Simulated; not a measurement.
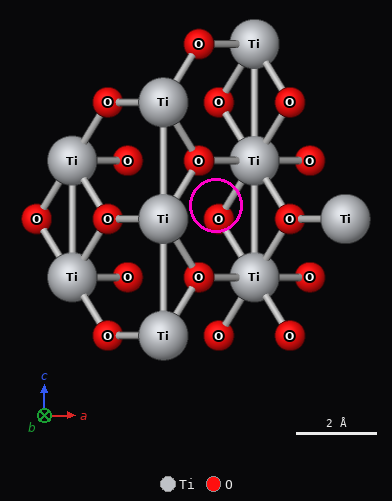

Perfect TiO$_{2}$. The picture is a ball-and-stick view of the atoms within 4.6 Å of one point, in a slice 5.0 Å thick across the line of sight, seen along the b axis.

Level of theory: DFT, PBEsol, PAW, plane waves. Settings: plane-wave cutoff 420 eV; k-point mesh 1 × 1 × 1; mesh shifted by (0.25, 0.25, 0.25); collinear spin. Fermi-Dirac smearing of 0.01 eV. The axes drawn are those of the host's conventional cell.

An extra titanium atom is put between the host's atoms (an interstitial) at the ringed place, in charge state 0. The supercell has 72 sites, and the atoms are relaxed at the host's cell.

**How do the neighbours respond?**

The Ti atom starts at a place that has, in the undisturbed host, about 1 O at 1.28 Å around it and ends with 6 O at 1.91 to 2.02 Å. Of the host's atoms, a titanium atom moves furthest from its site, by 0.30 Å. The Ti atom itself moves about 1.66 Å from where it was put, the exact value depending on how a shift of the host is counted. The cell's net moment is 1.94 μB.

The relaxed defect, seen from the same direction:

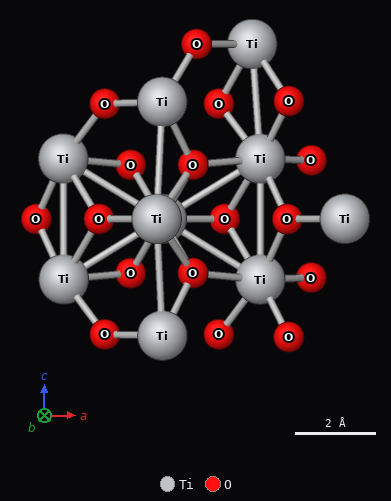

Run time: the PBEsol relaxation behind this (73 atoms in its input) took 60 s on one NVIDIA GB300 GPU, with 8 threads of Arm Neoverse V2. The command was `dft run in.yaml --threads 8 --pin off --max-ram 118750MiB --runs-dir r --events-out ev --progress --plain --backend cuda --devices 0,`. The machine was shared, and the program was a development build.
